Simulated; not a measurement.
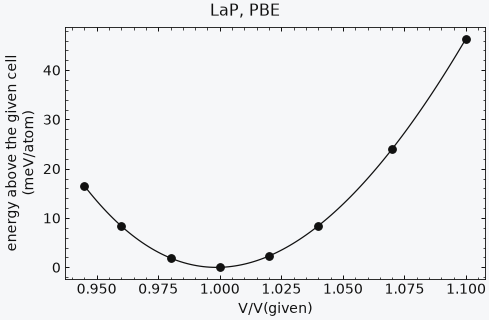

The picture above shows the energy above the given cell against V/V(given) for LaP, space group F-43m (No. 216) (cell built by us, not taken from a database).

The given structure:
```
La P
1.0
     0.00000    3.31378    3.31378
     3.31378    0.00000    3.31378
     3.31378    3.31378    0.00000
La P
1 1
Direct
  0.00000 0.00000 0.00000
  0.25000 0.25000 0.25000
```

Method: plane-wave density functional theory, PAW datasets, Gaussian smearing 0.05 eV: equation of state, the given cell scaled in volume with shape and atoms relaxed at each volume (as far as symmetry leaves them free); third-order Birch-Murnaghan fit. Level: PBE, no spin polarisation.

| setting | value |
| --- | --- |
| PAW set | soft_2 |
| wave cutoff | 420 eV |
| k mesh | 10×10×10 |
| symmetry use | detected |

V(given) is 36.39 Å³/atom.

This calculation gives: equilibrium volume 36.34 Å³/atom and bulk modulus 46.3 GPa.

Now P is replaced by As on all its sites, which gives LaAs in the same structure. Predict the effect.

The equilibrium volume rises from 36.34 to 39.45 Å³/atom (+8.6 %) and the bulk modulus falls from 46.3 to 41.7 GPa (−10 %).

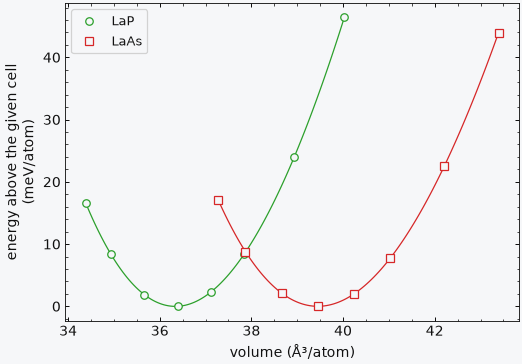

The two results together.

V0 and the bulk modulus come from third-order Birch–Murnaghan fits.

Timing: 16 of the runs behind this (PBE single point; inputs of 2 atoms) took 1.9 to 20 s of wall time each (median 2.9 s), on 2 threads of Arm Neoverse V2. Launch command: `dft run input.yaml --threads 2 --pin off --max-ram 2662MiB --backend cpu --events-out ev --progress --plain --runs-dir out`. The hosts were shared, and the program was a development build.
